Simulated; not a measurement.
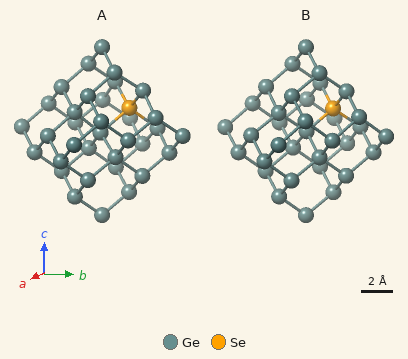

Two geometries of a defect cell of composition Ge₆₃Se (cell charge +2), drawn at one scale. One is the start of a relaxation, the other its converged end. The picture is a ball-and-stick view of the atoms within 5.8 Å of the atom that moves most (axes of the cell of the calculation (origin shifted)), seen slightly off an axis.

Computed with DFT, PBEsol, PAW, plane waves. Set-up: plane-wave cutoff 420 eV; k-point mesh 1 × 1 × 1; mesh shifted by (0.25, 0.25, 0.25); collinear spin; atoms relaxed in a fixed cell; force threshold 0.03 eV/Å; at most 80 steps.

**Which geometry has the lower energy?**

Structure A is the relaxed one. The largest move is that of a Ge atom, 0.17 Å roughly along [1 −1 −1]. Largest moves by element: Ge 0.17 Å, Se 0.05 Å. The lattice vectors keep their values. Among the contacts that change: Ge–Se 2.399 → 2.605 Å, Ge–Se 2.444 → 2.612 Å, Ge–Se 2.462 → 2.616 Å, Ge–Se 2.462 → 2.574 Å. Bond angles that change, for instance: Ge–Ge–Ge 111.7° → 105.1°, Ge–Ge–Ge 109.3° → 104.2°, Ge–Ge–Se 110.3° → 105.4°. Over 3 geometry steps the energy falls by 0.967 eV per cell of the calculation. The largest force component goes from 1.3 to 0.017 eV/Å. The program noted that the starting moments weren't kept.

Limits of the set-up: the cell is charged, on a uniform background, and energies carry no finite-size correction.

Run time: the PBEsol relaxation behind this (64 atoms in its input) took 13 s of wall time on one NVIDIA GB300 GPU, with 8 threads of Arm Neoverse V2. The command was `dft run in.yaml --threads 8 --pin off --max-ram 118750MiB --runs-dir r --events-out ev --progress --plain --backend cuda --devices 0,`. The host was shared with other jobs. The program was a development build.
